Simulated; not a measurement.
## Electronic structure of LiTiO2 in real space

```
Li Ti O
1.0
     2.91954    0.00000    0.00000
    -1.45977    2.52840    0.00000
     0.00000    0.00000   14.96358
Li Ti O
3 3 6
Direct
  0.00000 0.00000 0.00000
  0.66667 0.33333 0.33333
  0.33333 0.66667 0.66667
  0.33333 0.66667 0.16667
  0.00000 0.00000 0.50000
  0.66667 0.33333 0.83333
  0.00000 0.00000 0.24577
  0.66667 0.33333 0.57910
  0.33333 0.66667 0.91244
  0.66667 0.33333 0.08756
  0.33333 0.66667 0.42090
  0.00000 0.00000 0.75423
```

Space group R-3m; a structure generated by program, which may or may not match a known phase; computed without spin polarisation.

All numbers below come from DFT PBE, scalar-relativistic, plane waves, PAW.

The density is the valence pseudo-density of a PAW calculation; it isn't the true density close to the nuclei.

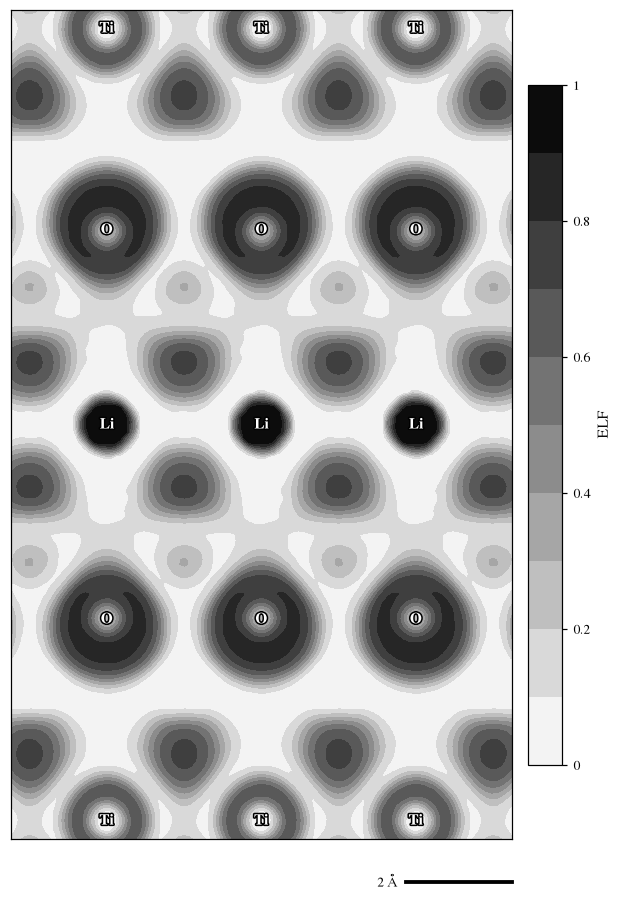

Figure 1. ELF on the (010) plane of the conventional cell.

> Read the bonding off the picture.

The plane passes through Li, Ti and O nuclei.
Atoms just off the plane (Li, 0.8 Å away, Ti, 0.8 Å away and O, 0.8 Å away) can leave unmarked features too.
Ti–Ti (2.92 Å): the ELF is about 0.10 at the midpoint: no localised pair shows between them.
The features right at Li and Ti lie inside the PAW spheres, where the map follows smoothed inner orbitals and isn't to be read closely.

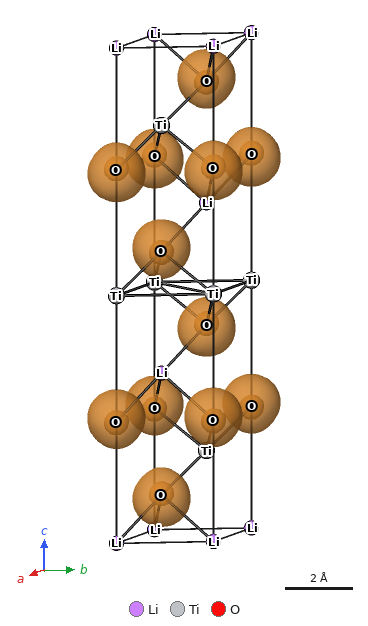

Figure 2. Isosurface of the electron localisation function at 0.7 (orange), seen slightly off an axis. Core shells and regions of very low density are left out. Sticks mark near contacts.

> Describe the localisation domains.

At this value the surface marks out six regions wrapped around O (the valence shell of each), counted in one cell of 12 atoms. Any copies at cell faces, edges or corners count once. Along the contacts the grid gives the following. Ti–O (2.06 Å): the ELF peaks at about 0.80 in the valence shell of O, 0.6 Å from its nucleus, and is about 0.15 at the midpoint: no shared electron pair shows on this line. Li–O (2.13 Å): the ELF peaks at about 0.85 in the valence shell of O, 0.6 Å from its nucleus, and is about 0.45 at the midpoint.

> Metal or insulator at this level of theory?

It has no gap at the Fermi level in this calculation; for some compounds with open d or f shells that is a failure of the functional, or of the magnetic order tried, and not a property.

The PBE cell relaxation behind this (4 atoms in its input) took 6.3 min on one thread of Intel Xeon at 2.5 GHz (Skylake/Cascade Lake), with a peak memory of 0.7 GiB. Command: `dft run input.yaml --threads 1 --pin off --max-ram 2560MiB --backend cpu --events-out ev --progress --plain --runs-dir out`. The host was shared with other jobs. The program was a development build.
